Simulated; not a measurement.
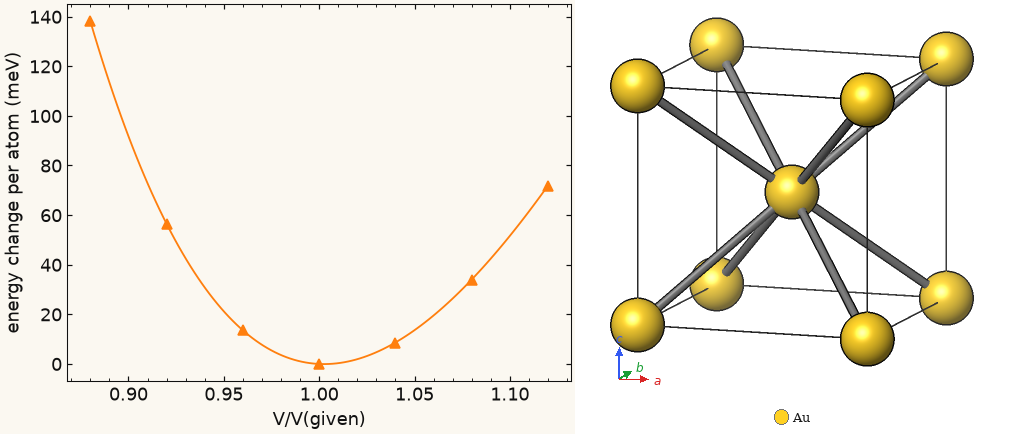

Plotted: energy change per atom against V/V(given) for Au, space group Im-3m (No. 229). The conventional cell is drawn beside the plot.

Starting cell:
```xyz
1
Lattice="-1.6678 1.6678 1.6678 1.6678 -1.6678 1.6678 1.6678 1.6678 -1.6678" Properties=species:S:1:pos:R:3 pbc="T T T"
Au    0.0000    0.0000    0.0000
```

Computed with an electronic-structure code: plane-wave DFT, scalar-relativistic PAW made under PBE with cores redone for the functional, no dispersion; the given relaxed cell is scaled uniformly, energy at zero smearing counts from the unscaled cell, pressure at the given Fermi-Dirac smearing is positive in compression. Level: RPBE, no spin polarisation.

wave cutoff 420 eV; smearing width 0.1 eV; k mesh 15×15×15.

V(given) is 18.56 Å³/atom.

From this curve and the settings, what does the calculation give for the pressure at the same points?

The pressure falls from 22.65 GPa at V/V(given) 0.88 to −9.30 GPa at 1.12, and changes sign near 1.00.

| V/V(given) | pressure (GPa) |
| --- | --- |
| 0.88 | 22.65 |
| 0.92 | 13.05 |
| 0.96 | 5.78 |
| 1.00 | 0.28 |
| 1.04 | −3.87 |
| 1.08 | −6.99 |
| 1.12 | −9.30 |

Cost: 7 timed runs behind this (RPBE equation of state) took 0.76 to 1.1 s of wall time each (median 0.84 s), on 2 threads (processor not recorded). The program was a development build.
